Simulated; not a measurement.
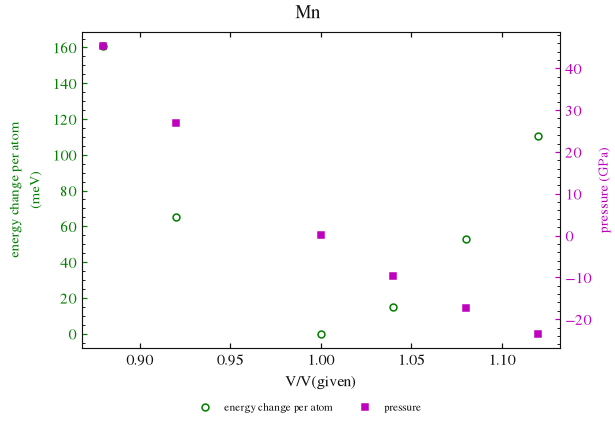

The figure shows the energy change per atom and pressure against V/V(given) for Mn, space group P6_3/mmc (No. 194).

Cell as given: a = 2.495 Å, b = 2.495 Å, c = 4.034 Å, α = 90.00°, β = 90.00°, γ = 120.00°; 2 atoms.

Computed with an electronic-structure code: plane-wave DFT, scalar-relativistic PAW made under PBE with cores redone for the functional, no dispersion; the given relaxed cell is scaled uniformly, energy at zero smearing counts from the unscaled cell, pressure at the given Fermi-Dirac smearing is positive in compression. Level: revPBE, no spin polarisation.

- wave cutoff: 420 eV
- smearing width: 0.1 eV
- k mesh: 16×16×9

V(given) is 10.88 Å³/atom.

The point at V/V(given) 0.96 is left out of the plot. What does the calculation give there?

| V/V(given) | energy change per atom (meV) | pressure (GPa) |
| --- | --- | --- |
| 0.96 | 14 | 11.97 |

Keep in mind: held non-magnetic: a magnetic state may lie lower.

Cost: 7 timed runs behind this (revPBE equation of state; inputs of 2 atoms) took 0.89 to 1.4 s of wall time each (median 0.95 s), on 2 threads of Intel Xeon 6975P-C (Granite Rapids). The hosts were shared, and the program was a development build.
